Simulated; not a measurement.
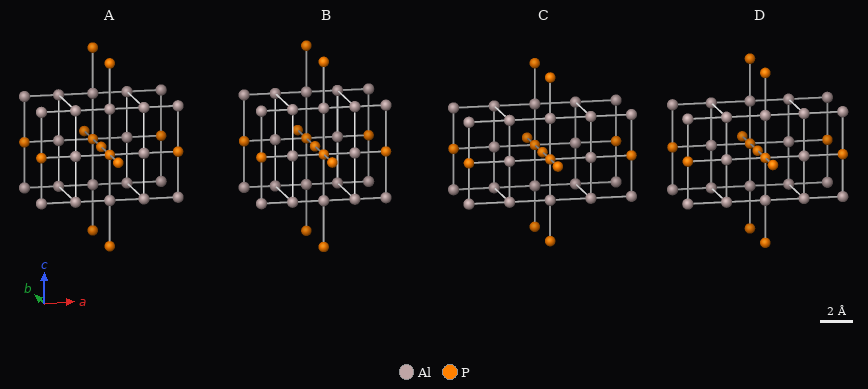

4 geometries from one relaxation of a crystal of Al$_{3}$P$_{2}$ (a generated structure, set up in Pmmm) (coarse preliminary run), in shuffled order. The picture is a ball-and-stick view of the cell of the calculation, seen slightly off an axis.

Level of theory: DFT PBE, scalar-relativistic, plane waves, PAW. Set-up: plane-wave cutoff 420 eV; k-point mesh 4 × 4 × 4; occupations gaussian; smearing width 0.1 eV; no spin polarisation; cell and atoms relaxed; force threshold 0.04 eV/Å; at most 70 steps.

### Put them in the order of the run, from the start to the converged end.

B, A, D, C. They are steps 0, 2, 5, 11, at +6.420 eV per cell of the calculation, +2.674 eV per cell of the calculation, +0.230 eV per cell of the calculation relative to the last. The energy falls by 6.420 eV per cell of the calculation in 9 accepted moves (11 points after the start). All forces vanish by symmetry, so only the cell relaxes. Pressure: 22.72 GPa at the start and 0.03 GPa at the end. At 2 points the geometry stayed and the basis and grid were re-selected for the new cell (energy shift of 87.0 meV per cell of the calculation at most each time). The atoms keep their places relative to the cell (all moves are under 0.005 Å). The drawn cell changes as follows: a 3.990 → 5.208 Å (+30.5 %), b 4.909 → 4.359 Å (−11.2 %), c 5.917 → 5.230 Å (−11.6 %); the volume changes by +2.4 %. Some distances before and after: Al–P 1.995 → 2.604 Å, Al–Al 1.995 → 2.604 Å, Al–Al 2.959 → 2.615 Å, Al–P 2.959 → 2.615 Å. The space group, which depends on the tolerance, stays Pmmm (No. 47). Cost: 33 s on 1 thread of Intel(R) Xeon(R) Platinum 8488C (Sapphire Rapids), with other jobs on the host, peak memory 0.42 GiB.

Limits of the set-up: the k-point mesh may be coarse for a cell with partly filled bands.
